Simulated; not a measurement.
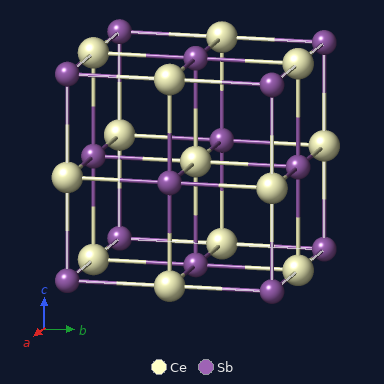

A ball-and-stick rendering, viewed slightly off an axis. The wireframe shows the conventional unit cell.

Lattice parameters: a = 6.50 Å, b = 6.50 Å, c = 6.50 Å, α = 90.00°, β = 90.00°, γ = 90.00°.

Bond cut-offs: Ce–Sb up to 4.09 Å (cut-off distances).

Formula?

Answer. CeSb. The cell holds 4 Ce, 4 Sb, counting shared atoms by their share.

Which Bravais lattice does it have?

Answer. Face-centred cubic.

Identify the space group.

Answer. Fm-3m (No. 225), with Ce on 4b and Sb on 4a.

Which prototype does it follow?

Answer. Rock salt (NaCl type).

To which atoms is each Ce bonded?

Answer. Each Ce has six Sb in an octahedral arrangement at about 3.2 Å.

Describe the connectivity.

Answer. The bonds build a three-dimensional framework.

The structure was taken from a structure type known for this compound. Earlier steps of the study may have refined or changed the cell and positions. It went into a calculation with the program.

At this level of theory the cell isn't at rest (stretched, at -5 GPa), so its distances can differ from those at equilibrium, the more so the softer the solid.

Time and hardware: the PBE+U single point behind this (2 atoms in its input) took 5.2 s of wall time on 2 threads of Intel Xeon at 2.7 GHz, with a peak memory of 0.45 GiB. Launch command: `dft run input.yaml --threads 2 --pin off --max-ram 2662MiB --backend cpu --events-out ev --progress --plain --runs-dir out`. The host was shared, so the time is rough. The program was a development build.
